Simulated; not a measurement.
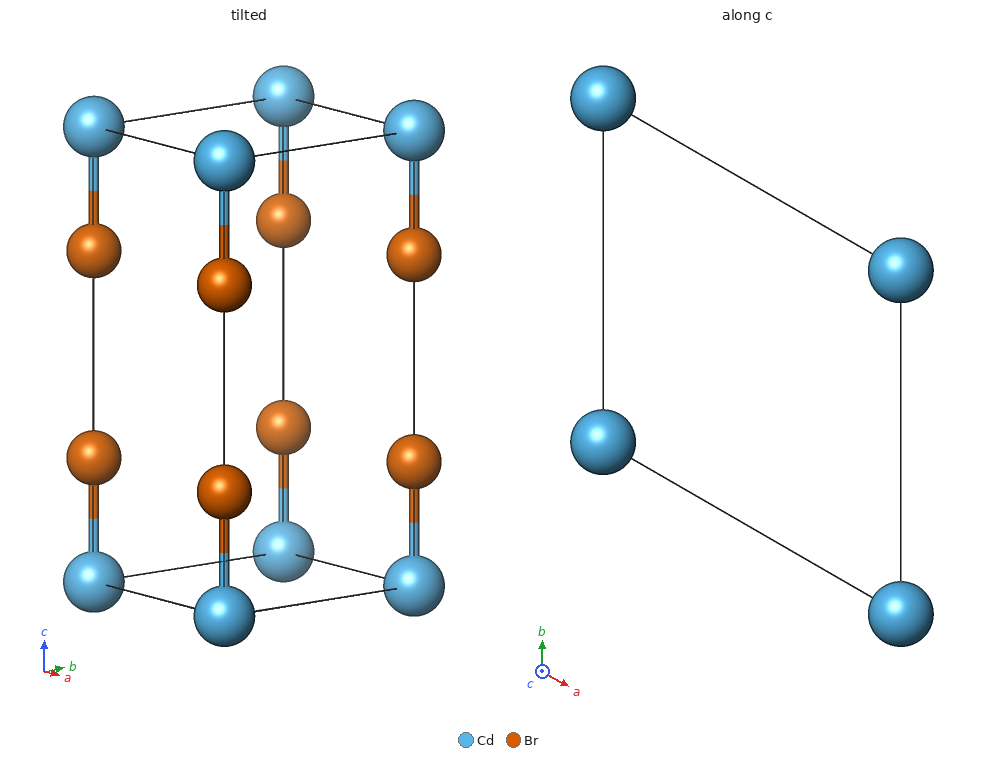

This ball-and-stick model is shown slightly off an axis and along the c axis. The frame is the conventional unit cell; atoms at its boundary are shown with their periodic copies. Cell: a = 6.20 Å, b = 6.20 Å, c = 8.82 Å, α = 90.00°, β = 90.00°, γ = 120.00°.

The starting point was a random cell made by a generator, so it need not be a real form of the compound. Earlier steps of the study may have refined or changed the cell and positions. An electronic-structure calculation with the program was run on it.

Q: Give a description of the structure.

A: The stoichiometry is CdBr2. Its lattice is primitive hexagonal, its space group P6/mmm (No. 191). The cell comprises 1 formula unit: 1 Cd, 2 Br. Each Cd has two Br in a linear arrangement at about 2.4 Å. Br is coordinated by one Cd at about 2.4 Å. The bonds build separate CdBr2 groups.

Results below were computed with DFT PBE, scalar-relativistic, plane waves, PAW; the settings were an energy cutoff of 420 eV, k-grid 6×6×4, Gaussian smearing of 0.02 eV, no spin polarisation.

Q: Does it come out as a metal, or with a gap?

A: An insulator at this level, with a gap of 3.29 eV, direct.

Q: Predict the Bader charges.

A: Cd +0.84 e; Br -0.42 e.

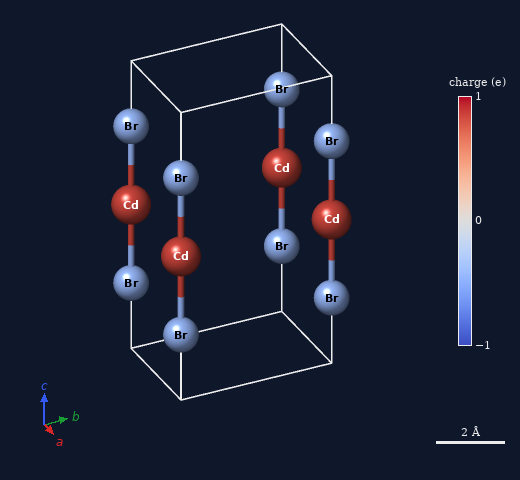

The atoms coloured by those charges. The run's cell of 3 atoms is drawn, so axes and origin can differ from the first picture.

Q: Can this geometry be taken as optimised?

A: Yes. All forces vanish to within 0.01 eV/Å. The pressure is 0.0 GPa, close to zero.

The PBE single point behind this (3 atoms in its input) needed 58 s of wall time on one thread of Arm Neoverse V1, with a peak memory of 0.74 GiB. Command: `dft run input.yaml --threads 1 --pin off --max-ram 2048MiB --backend cpu --events-out ev --progress --plain --runs-dir out`. The host was shared, and the program was a development build.
